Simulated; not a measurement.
# Dielectric response of SrO (110) films, part 2 of 7

How well do thin rocksalt SrO (110) films screen a perpendicular field?

Plane-wave DFT, PBE, built-in PAW (the session's first sound run).

So far. Step 2 (Relaxation, 10 atoms, units 5): The gap is 1.57 eV, with the valence edge 3.05 eV and the conduction edge 1.47 eV under the upper vacuum level.

## (3) Single point on the relaxed film, 10 atoms, units 5

The film was relaxed beforehand; a single point on the relaxed positions gives its levels and potential.

input.yaml

```yaml
crystal:
  lattice:
    - [3.64867099, 0.0, 0.0]
    - [0.0, 5.16, 0.0]
    - [0.0, 0.0, 25.2973419818]
  atoms:
    - { symbol: Sr, position: [0.5, 0.5, 0.3582256398] }
    - { symbol: O, position: [0.5, 0.0, 0.3616106256] }
    - { symbol: Sr, position: [0.0, 0.0, 0.4247918624] }
    - { symbol: O, position: [0.0, 0.5, 0.4231805184] }
    - { symbol: Sr, position: [0.5, 0.5, 0.5000000051] }
    - { symbol: O, position: [0.5, 0.0, 0.4999999941] }
    - { symbol: Sr, position: [0.0, 0.0, 0.5752081382] }
    - { symbol: O, position: [0.0, 0.5, 0.5768194797] }
    - { symbol: Sr, position: [0.5, 0.5, 0.6417743596] }
    - { symbol: O, position: [0.5, 0.0, 0.6383893772] }
kpoints:
  mp_grid: { grid: [8, 6, 1] }
hamiltonian:
  xc: pbe
scf:
  occupations: { method: fixed }
  convergence: { dr2_threshold: 1.0e-09 }
efield:
  axis: 3
  dipole_correction: true
  ramp_position: 0.97
  ramp_width: 0.06
output:
  eigenvalues: true
  write_potential: true
  write_density: true
  volumetric_format: npy
```

Started as:

```console
dft run input.yaml --threads 16 --pin off --max-ram 32768MiB --backend cpu --events-out ev --progress --plain --runs-dir out
```

Numbers of over 12 decimals in the logs are rounded to 6 here.

Output:

```text
[...]
Crystal: 10 atoms, lattice volume = 476.277 Å³
Basis set: ecut = 420 eV, 9317 PW (Γ)
Bands: 50, of which v1, the nominal top of the filled ones, is band 40 counted from 1 (39 counted from 0)
Symmetry: 4 space group operations
k-points: 20 of 48
[...]
SCF iter   1: F=—  HF=-20570.326985 eV  |F-HF|=—  |Δ(HF+E_count)|=         —  Δρ=1.47e-3  dr2=1.98e-2  ethr=1.77e-3  p=0.000 e·Å  D=1.79e-8 V/Å  ΔV_dip=-0.00 eV  dr2_dipole=1.14e-10  V_vac-E_F(+/−)=3.17/3.17 eV  ⟨swp⟩=6.8  Hψ=4818  notcnv=0  defer=157
[...]
SCF iter  10: F=-20570.336956 eV  HF=-20570.336956 eV  |F-HF|=8.80e-10  |Δ(HF+E_count)|=   1.54e-8  Δρ=4.44e-7  dr2=7.97e-10  ethr=1.25e-12  p=0.000 e·Å  D=7.70e-9 V/Å  ΔV_dip=-0.00 eV  dr2_dipole=5.33e-14  V_vac-E_F(+/−)=3.05/3.05 eV  ⟨swp⟩=20.5  Hψ=7389  notcnv=0
SCF 1 converged in 10 iterations: F = -20570.336956 eV  dr2 = 7.97e-10
[...]
SCF converged after 10 iterations
Free energy (F): -20570.336956 eV
[...]
Internal energy: -20570.336956 eV  (E = F + TS)
E sigma→0 (E₀):  -20570.336956 eV
Fermi energy:    1.153052 eV
Dipole field:    D = 0.000000 V/Å  (p = 0.000001 e·Å, saw-weighted, corrected)
Work function:   Φ+ = 3.0452 eV   Φ− = 3.0452 eV
[...]
--- Band table (eV; the first three rows and the last of 20) ---
  k-point 0: bands = [... 36 lower, 0.7847, 0.8031, 0.9034, 1.1531, 2.7252, 2.9128, 3.8111, 4.2274, ... 6 higher]
  k-point 1: bands = [... 36 lower, 0.4576, 0.8002, 0.8730, 1.1223, 2.8843, 3.0348, 3.9129, 4.3772, ... 6 higher]
  k-point 2: bands = [... 36 lower, 0.2468, 0.7453, 0.8142, 1.0636, 3.2137, 3.3271, 4.1196, 4.7892, ... 6 higher]
  k-point 19: bands = [... 36 lower, 0.3235, 0.5489, 0.7278, 0.7731, 4.8030, 4.8049, 5.9605, 5.9721, ... 6 higher]
```

Run time: 4.4 s. Hardware: 16 threads of Arm Neoverse V2, shared host; peak memory 2 GiB.

Numbers from this step:

```
gap on the k-mesh             : 1.572 eV
dipole along the normal       : 5.50e-7 e·Å
electron affinity, upper face : 1.473 eV
```

Running mean over 1.824 Å of the planar mean; the ramp of the sawtooth is left out. Electron's electrostatic potential energy less the highest filled level against z:

```csv
z (Å),electron's electrostatic potential energy less the highest filled level (eV)
4,3.04
5,3.04
6,3.02
7,2.83
8,-0.319
9,-6.07
10,-7.63
11,-6.24
12,-5.91
13,-6.22
14,-5.94
15,-7.19
16,-6.61
17,-2.76
18,2.59
19,3.00
20,3.04
21,3.04
22,3.05
```

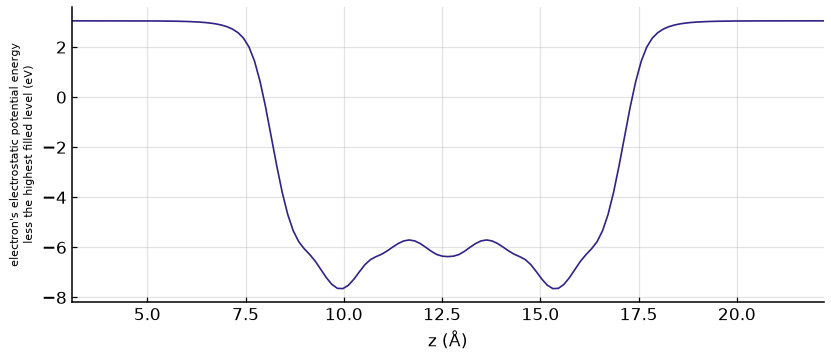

Electron's electrostatic potential energy less the highest filled level against z.

The gap is 1.57 eV, with the valence edge 3.05 eV and the conduction edge 1.47 eV under the upper vacuum level.

## (4) Single point, 10 atoms, units 5, field 0.05 V/Å

A sawtooth potential applies the field, turning back in the middle of the vacuum. With the dipole correction the typed value is the field outside the slab. The induced dipole is small, so the SCF threshold is tight.

Changes to input.yaml since step 3:

```diff
@@ -22,3 +22,3 @@
   occupations: { method: fixed }
-  convergence: { dr2_threshold: 1.0e-09 }
+  convergence: { dr2_threshold: 1.0e-10 }
 efield:
@@ -28,4 +28,4 @@
   ramp_width: 0.06
+  amplitude: 0.05
 output:
-  eigenvalues: true
   write_potential: true
```

Output:

```text
[...]
Crystal: 10 atoms, lattice volume = 476.277 Å³
Basis set: ecut = 420 eV, 9317 PW (Γ)
Bands: 50, of which v1, the nominal top of the filled ones, is band 40 counted from 1 (39 counted from 0)
Symmetry: 4 space group operations
k-points: 20 of 48
[...]
SCF iter   1: F=—  HF=-20585.569393 eV  |F-HF|=—  |Δ(HF+E_count)|=         —  Δρ=8.85e-2  dr2=5.33e1  ethr=3.10e-3  p=0.055 e·Å  D=2.08e-2 V/Å  ΔV_dip=-0.53 eV  dr2_dipole=5.21e-4  V_vac-E_F(+/−)=12.94/12.31 eV  ⟨swp⟩=8.7  Hψ=5266  notcnv=0  defer=152
[...]
SCF iter  16: F=-20570.338012 eV  HF=-20570.338012 eV  |F-HF|=3.64e-12  |Δ(HF+E_count)|=  6.55e-11  Δρ=1.16e-7  dr2=3.82e-11  ethr=1.00e-12  p=0.042 e·Å  D=1.60e-2 V/Å  ΔV_dip=-0.41 eV  dr2_dipole=3.67e-17  V_vac-E_F(+/−)=3.40/2.65 eV  ⟨swp⟩=20.7  Hψ=5669  notcnv=0
SCF 1 converged in 16 iterations: F = -20570.338012 eV  dr2 = 3.82e-11
[...]
SCF converged after 16 iterations
[...]
Free energy (F): -20570.338012 eV
[...]
Internal energy: -20570.338012 eV  (E = F + TS)
E sigma→0 (E₀):  -20570.338012 eV
Fermi energy:    1.158113 eV
Dipole field:    D = 0.016043 V/Å  (p = 0.042227 e·Å, saw-weighted, corrected)
Work function:   not extracted (applied field tilts the vacuum); planar V_es + V_field profile in the machine report
[...]
--- Band table (eV; the first three rows and the last of 20) ---
  k-point 0: bands = [... 36 lower, 0.8053, 0.8178, 0.8979, 1.1581, 2.6850, 2.9484, 3.8028, 4.1407, ... 6 higher]
  k-point 1: bands = [... 36 lower, 0.4886, 0.8025, 0.8675, 1.1274, 2.8370, 3.0778, 3.9070, 4.2844, ... 6 higher]
  k-point 2: bands = [... 36 lower, 0.2448, 0.7474, 0.8086, 1.0686, 3.1617, 3.3756, 4.1164, 4.6715, ... 6 higher]
  k-point 19: bands = [... 36 lower, 0.3173, 0.5546, 0.7007, 0.7994, 4.7386, 4.8683, 5.8950, 5.9625, ... 6 higher]
```

It took 5.4 s on 16 threads; peak memory 2 GiB.

This step gave:

| Property | Result |
| --- | --- |
| gap on the k-mesh | 1.527 eV |
| dipole along the normal | 0.04223 e·Å |

The dipole is 0.0422 e·Å, and the gap on the mesh 1.527 eV.

## (5) Atoms held, 10 atoms, units 5, field -0.05 V/Å

Changes to input.yaml since step 4:

```diff
@@ -28,3 +28,3 @@
   ramp_width: 0.06
-  amplitude: 0.05
+  amplitude: -0.05
 output:
```

Output:

```text
[...]
Crystal: 10 atoms, lattice volume = 476.277 Å³
Basis set: ecut = 420 eV, 9317 PW (Γ)
Bands: 50, of which v1, the nominal top of the filled ones, is band 40 counted from 1 (39 counted from 0)
Symmetry: 4 space group operations
k-points: 20 of 48
[...]
k-point 0: bands = [... 36 lower, 0.8053, 0.8178, 0.8979, 1.1581, 2.6850, 2.9484, 3.8028, 4.1407, ... 6 higher]
  k-point 1: bands = [... 36 lower, 0.4886, 0.8025, 0.8675, 1.1274, 2.8370, 3.0778, 3.9070, 4.2844, ... 6 higher]
  k-point 2: bands = [... 36 lower, 0.2448, 0.7474, 0.8086, 1.0686, 3.1617, 3.3756, 4.1164, 4.6715, ... 6 higher]
  k-point 19: bands = [... 36 lower, 0.3173, 0.5546, 0.7007, 0.7994, 4.7386, 4.8683, 5.8950, 5.9625, ... 6 higher]
[key lines of the parts left out:]
SCF converged after 16 iterations
Free energy (F): -20570.338012 eV
Fermi energy:    1.158113 eV
Dipole field:    D = -0.016043 V/Å  (p = -0.042227 e·Å, saw-weighted, corrected)
```

Wall time 5.4 s (16 threads); peak memory 2 GiB; 79 s of CPU time.

The dipole is -0.0422 e·Å, and the gap on the mesh 1.527 eV.

## (6) Response with the atoms held, 10 atoms, units 5

This step: plane-wave DFT, PBE, built-in PAW; response to a field along the normal, atoms held.

The two fields give this film's response with the atoms held: the electronic part.

This step gave:

```
equivalent conductor thickness p/(ε₀AE) : 8.117 Å
distance between the outer atoms        : 7.173 Å
thickness                               : 9.122 Å
```

Local field over the applied field, running mean. From the potentials at -0.05 and 0.05 V/Å; running mean over 1.824 Å, taken twice. Table of local field over applied field by z:

```csv
z (Å),local field over applied field
5,0.983
6,0.929
7,0.762
8,0.467
9,0.225
10,0.181
11,0.240
12,0.269
13,0.269
14,0.254
15,0.196
16,0.191
17,0.378
18,0.683
19,0.895
20,0.973
21,0.994
```

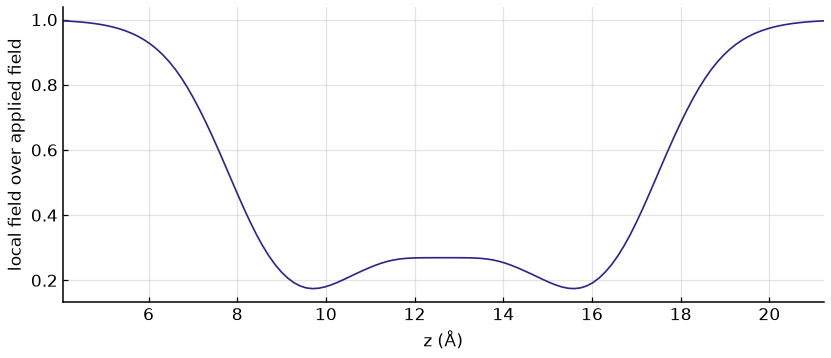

Local field over applied field against z.

The induced electron density oscillates, so the rows of the table below give means over windows of 1 Å about each position, cut where the curve ends. Its maxima inside the range that stand out by 2 % of the span (Å: e/Å³ per V/Å): 8.2: 0.00286, 9.1: 0.00102, 10.1: -2.2e-4, 10.8: -3.8e-4, 12.1: 0.00115, 12.8: 1.9e-4, 14.1: 0.00102, 14.8: 7.1e-4, 15.6: 7.7e-4, 16.4: 1.1e-4. Its minima: 8.9: -1.1e-4, 9.7: -7.7e-4, 10.5: -7.1e-4, 11.2: -0.00102, 12.5: -1.9e-4, 13.2: -0.00115, 14.5: 3.8e-4, 15.2: 2.2e-4, 16.2: -0.00102, 17.1: -0.00286.

Electrons, planar mean, per unit field. The induced electron density by z; means over each step:

```csv
z (Å),induced electron density (e/Å³ per V/Å)
5,9.1e-5
6,3.8e-4
7,0.00129
8,0.00253
9,5.9e-4
10,-4.7e-4
11,-6.7e-4
12,4.8e-4
13,-4.8e-4
14,5.0e-4
15,4.7e-4
16,-1.2e-4
17,-0.00213
18,-0.00173
19,-5.6e-4
20,-1.4e-4
21,-3.6e-5
```

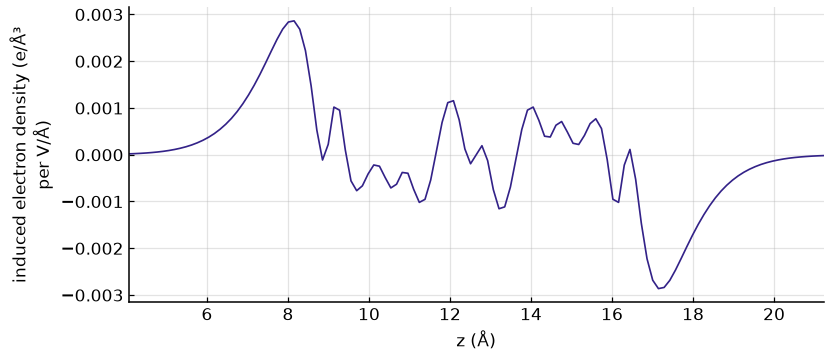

Induced electron density against z.

By hand: between -0.05 and 0.05 V/Å the dipole changes by 0.08445 e·Å, a slope of 0.8445 e·Å²/V. A perfect conductor of thickness t has p = ε₀AEt, so t = 180.95 × 0.8445 / 18.827 = 8.12 Å (e/ε₀ = 180.95 V·Å, A in Å²).

The induced dipole is that of a conductor 8.12 Å thick.

## (7) Relaxing in the field, 10 atoms, field 0.05 V/Å

This step: plane-wave DFT, PBE, built-in PAW.

Now the atoms may follow the field. A weak field makes forces of meV/Å to tens of meV/Å, so the force tolerance is set well below the usual one.

Changes to input.yaml since step 5:

```diff
@@ -28,3 +28,6 @@
   ramp_width: 0.06
-  amplitude: -0.05
+  amplitude: 0.05
+relax:
+  f_tol: 0.0006
+  max_steps: 70
 output:
```

Output:

```text
[...]
Crystal: 10 atoms, lattice volume = 476.277 Å³
Basis set: ecut = 420 eV, 9317 PW (Γ), exchange–correlation on 50×72×360 points (8 copies of the dense FFT grid, shifted against one another)
Bands: 50, of which v1, the nominal top of the filled ones, is band 40 counted from 1 (39 counted from 0)
Symmetry: 4 space group operations
k-points: 20 of 48
[...]
SCF iter   1: F=—  HF=-20585.570067 eV  |F-HF|=—  |Δ(HF+E_count)|=         —  Δρ=8.85e-2  dr2=5.33e1  ethr=3.10e-3  p=0.055 e·Å  D=2.08e-2 V/Å  ΔV_dip=-0.53 eV  dr2_dipole=5.21e-4  V_vac-E_F(+/−)=12.94/12.31 eV  ⟨swp⟩=8.6  Hψ=5273  notcnv=0  defer=152
[...]
SCF iter  16: F=-20570.337736 eV  HF=-20570.337736 eV  |F-HF|=7.64e-11  |Δ(HF+E_count)|=  7.28e-12  Δρ=1.17e-7  dr2=4.03e-11  ethr=1.00e-12  p=0.042 e·Å  D=1.60e-2 V/Å  ΔV_dip=-0.41 eV  dr2_dipole=1.33e-15  V_vac-E_F(+/−)=3.40/2.65 eV  ⟨swp⟩=8.1  Hψ=5710  notcnv=0
SCF 1 converged in 16 iterations: F = -20570.337736 eV  dr2 = 4.03e-11
[...]
relax step   1: F+E_penalty+E_count = -20570.33773578 eV  Δ(F+E_penalty+E_count) = +0.000e0 eV  max|allowed force component| = 3.284e-2 eV/Å  Δτ_max = 0.0000 Å  (16 SCF iters, accepted)
[...]
SCF iter  10: F=-20570.335745 eV  HF=-20570.335745 eV  |F-HF|=4.37e-11  |Δ(HF+E_count)|=  2.04e-10  Δρ=1.60e-7  dr2=8.97e-11  ethr=1.00e-12  p=0.079 e·Å  D=3.02e-2 V/Å  ΔV_dip=-0.76 eV  dr2_dipole=2.30e-13  V_vac-E_F(+/−)=3.21/2.82 eV  ⟨swp⟩=8.3  Hψ=5890  notcnv=0
SCF 2 converged in 10 iterations: F = -20570.335745 eV  dr2 = 8.97e-11
[...]
relax step   2: F+E_penalty+E_count = -20570.33574456 eV  Δ(F+E_penalty+E_count) = +1.991e-3 eV  max|allowed force component| = 1.121e-1 eV/Å  Δτ_max = 0.0162 Å  (10 SCF iters, rejected (line search))
SCF iter   1: F=—  HF=-20570.339213 eV  |F-HF|=—  |Δ(HF+E_count)|=         —  Δρ=4.84e-4  dr2=3.21e-3  ethr=4.90e-5  p=0.079 e·Å  D=3.02e-2 V/Å  ΔV_dip=-0.76 eV  dr2_dipole=1.48e-3  V_vac-E_F(+/−)=3.21/2.82 eV  ⟨swp⟩=5.2  Hψ=1858  notcnv=0  defer=160
[...]
SCF iter  10: F=-20570.337996 eV  HF=-20570.337996 eV  |F-HF|=9.09e-11  |Δ(HF+E_count)|=  1.46e-10  Δρ=1.49e-7  dr2=6.71e-11  ethr=1.00e-12  p=0.052 e·Å  D=1.99e-2 V/Å  ΔV_dip=-0.50 eV  dr2_dipole=2.47e-13  V_vac-E_F(+/−)=3.35/2.70 eV  ⟨swp⟩=8.0  Hψ=5741  notcnv=0
SCF 3 converged in 10 iterations: F = -20570.337996 eV  dr2 = 6.71e-11
relax step   3: F+E_penalty+E_count = -20570.33799598 eV  Δ(F+E_penalty+E_count) = -2.602e-4 eV  max|allowed force component| = 4.288e-3 eV/Å  Δτ_max = 0.0034 Å  (10 SCF iters, accepted)
[...]
relax step   4: F+E_penalty+E_count = -20570.33799593 eV  Δ(F+E_penalty+E_count) = +5.617e-8 eV  max|allowed force component| = 1.691e-3 eV/Å  Δτ_max = 0.0010 Å  (8 SCF iters, rejected (line search))
[...]
relax step   5: F+E_penalty+E_count = -20570.33799820 eV  Δ(F+E_penalty+E_count) = -2.218e-6 eV  max|allowed force component| = 8.450e-4 eV/Å  Δτ_max = 0.0004 Å  (7 SCF iters, accepted)
SCF iter   1: F=—  HF=-20570.337998 eV  |F-HF|=—  |Δ(HF+E_count)|=         —  Δρ=3.23e-6  dr2=1.00e-7  ethr=8.04e-10  p=0.053 e·Å  D=2.00e-2 V/Å  ΔV_dip=-0.51 eV  dr2_dipole=1.01e-9  V_vac-E_F(+/−)=3.35/2.70 eV  ⟨swp⟩=3.5  Hψ=2849  notcnv=0  defer=68
[...]
SCF iter   5: F=-20570.337998 eV  HF=-20570.337998 eV  |F-HF|=5.09e-11  |Δ(HF+E_count)|=  6.18e-11  Δρ=1.07e-7  dr2=3.13e-11  ethr=1.00e-12  p=0.053 e·Å  D=2.00e-2 V/Å  ΔV_dip=-0.51 eV  dr2_dipole=1.21e-14  V_vac-E_F(+/−)=3.35/2.70 eV  ⟨swp⟩=7.2  Hψ=5748  notcnv=0
SCF 6 converged in 5 iterations: F = -20570.337998 eV  dr2 = 3.13e-11
relax step   6: F+E_penalty+E_count = -20570.33799834 eV  Δ(F+E_penalty+E_count) = -1.394e-7 eV  max|allowed force component| = 5.431e-4 eV/Å  Δτ_max = 0.0001 Å  (5 SCF iters, accepted)
NSCF: frozen V_eff on 20 k-points
[...]
SCF converged after 5 iterations
[...]
Free energy (F): -20570.337998 eV
[...]
Internal energy: -20570.337998 eV  (E = F + TS)
E sigma→0 (E₀):  -20570.337998 eV
Fermi energy:    1.152882 eV
Dipole field:    D = 0.020025 V/Å  (p = 0.052706 e·Å, saw-weighted, corrected)
Work function:   not extracted (applied field tilts the vacuum); planar V_es + V_field profile in the machine report
[...]
--- Forces (eV/Å), atoms counted from 1 ---
  atom   1  Sr     0.00000000    -0.00000000    -0.00023511
  atom   2  O      0.00000000    -0.00000000    -0.00006457
  atom   3  Sr     0.00000000     0.00000000     0.00010122
  atom   4  O      0.00000000     0.00000000     0.00045380
  atom   5  Sr     0.00000000    -0.00000000    -0.00022175
  atom   6  O      0.00000000    -0.00000000    -0.00019994
  atom   7  Sr     0.00000000     0.00000000     0.00016575
  atom   8  O      0.00000000     0.00000000     0.00054289
  atom   9  Sr     0.00000000    -0.00000000    -0.00034241
  atom  10  O      0.00000000    -0.00000000    -0.00020158
  max |Σ_I F_I| component: 1.70e-6 eV/Å
--- Band table (eV; the first three rows and the last of 20) ---
  k-point 0: bands = [... 36 lower, 0.7871, 0.8028, 0.9032, 1.1529, 2.7129, 2.9228, 3.8071, 4.1708, ... 6 higher]
  k-point 1: bands = [... 36 lower, 0.4601, 0.7999, 0.8727, 1.1221, 2.8694, 3.0476, 3.9104, 4.3166, ... 6 higher]
  k-point 2: bands = [... 36 lower, 0.2466, 0.7451, 0.8139, 1.0634, 3.1979, 3.3419, 4.1187, 4.7080, ... 6 higher]
  k-point 19: bands = [... 36 lower, 0.3230, 0.5489, 0.7246, 0.7759, 4.7817, 4.8278, 5.9361, 5.9717, ... 6 higher]
--- Relaxed structure (6 steps of the walk, 4 accepted, 0 SCFs on fresh bases) ---
  F+E_penalty+E_count = -20570.33799834 eV   max|allowed force component| = 5.431e-4 eV/Å
  atoms:
    - { symbol: Sr, position: [0.5, 0.500000, 0.358321] }
    - { symbol: O, position: [0.5, 0, 0.361478] }
    - { symbol: Sr, position: [0.0, 0, 0.424790] }
    - { symbol: O, position: [0.0, 0.500000, 0.423180] }
    - { symbol: Sr, position: [0.5, 0.500000, 0.500113] }
    - { symbol: O, position: [0.5, 0, 0.499873] }
    - { symbol: Sr, position: [0.0, 0, 0.575227] }
    - { symbol: O, position: [0.0, 0.500000, 0.576846] }
    - { symbol: Sr, position: [0.5, 0.500000, 0.641893] }
    - { symbol: O, position: [0.5, 0, 0.638279] }
```

Run time: 16 s. Hardware: 16 threads; peak memory 2 GiB; 3.9 min of CPU time.

No atom moved by 0.005 Å in the relaxation.

Numbers from this step:

* gap on the k-mesh: 1.560 eV
* dipole along the normal: 0.05271 e·Å

The relaxation took 6 steps and lowered the energy by 2.6e-4 eV; the largest force on the free atoms ends at 5.4e-4 eV/Å.

The dipole is 0.0527 e·Å, and the gap on the mesh 1.560 eV.

## (8) Field on, atoms free, 10 atoms, field -0.05 V/Å

The opposite sign, again from the field-free geometry; the difference of the two cancels what relaxes without a field.

Changes to input.yaml since step 7:

```diff
@@ -28,3 +28,3 @@
   ramp_width: 0.06
-  amplitude: 0.05
+  amplitude: -0.05
 relax:
```

Output:

```text
[...]
Crystal: 10 atoms, lattice volume = 476.277 Å³
Basis set: ecut = 420 eV, 9317 PW (Γ), exchange–correlation on 50×72×360 points (8 copies of the dense FFT grid, shifted against one another)
Bands: 50, of which v1, the nominal top of the filled ones, is band 40 counted from 1 (39 counted from 0)
Symmetry: 4 space group operations
k-points: 20 of 48
[...]
- { symbol: O, position: [0.5, 0, 0.361721] }
    - { symbol: Sr, position: [0.0, 0, 0.424773] }
    - { symbol: O, position: [0.0, 0.500000, 0.423154] }
    - { symbol: Sr, position: [0.5, 0.500000, 0.499887] }
    - { symbol: O, position: [0.5, 0, 0.500127] }
    - { symbol: Sr, position: [0.0, 0, 0.575210] }
    - { symbol: O, position: [0.0, 0.500000, 0.576820] }
    - { symbol: Sr, position: [0.5, 0.500000, 0.641679] }
    - { symbol: O, position: [0.5, 0, 0.638522] }
[key lines of the parts left out:]
SCF converged after 5 iterations
Free energy (F): -20570.337998 eV
Fermi energy:    1.152882 eV
Dipole field:    D = -0.020025 V/Å  (p = -0.052706 e·Å, saw-weighted, corrected)
```

Run time: 16 s. Hardware: 16 threads; peak memory 2 GiB.

Hardly anything moved in the relaxation; the energy changed by under 0.2 meV an atom.

The relaxation took 6 steps and lowered the energy by 2.6e-4 eV; the largest force on the free atoms ends at 5.4e-4 eV/Å.

The dipole is -0.0527 e·Å, and the gap on the mesh 1.560 eV.

## (9) Response with the atoms relaxed, 10 atoms, units 5

This step: plane-wave DFT, PBE, built-in PAW; response to a field along the normal, atoms relaxed.

The two relaxed runs give the static response.

This step gave:

```
equivalent conductor thickness p/(ε₀AE) : 10.13 Å
distance between the outer atoms        : 7.174 Å
```

Local field over the applied field, running mean. From the potentials at -0.05 and 0.05 V/Å; running mean over 1.824 Å, taken twice. The local field over applied field by z:

```csv
z (Å),local field over applied field
5,0.985
6,0.941
7,0.838
8,0.303
9,-0.260
10,0.0331
11,0.343
12,-0.0521
13,-0.178
14,0.256
15,0.172
16,-0.242
17,0.111
18,0.733
19,0.916
20,0.977
21,0.995
```

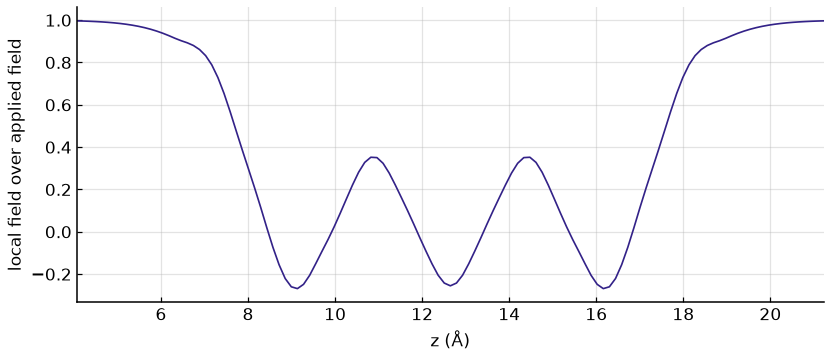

Local field over applied field against z.

The induced dipole is that of a conductor 10.13 Å thick.

(Continued in part 3 of 7.)

[Logs are printed without paths, hosts, clocks, repeated set-up lines and the standing remarks that a program may print on its own settings, such as how far it seeks lower states.]

[Hosts, paths, dates, database ids (printed as entryN), source tags and the programs' standing remarks are cut or masked in the printed files.]

[Maps of the electrostatic potential energy from the program leave out the sawtooth potential of an applied field or a dipole correction, so their vacuum need not be flat; planar profiles and work functions include it.]
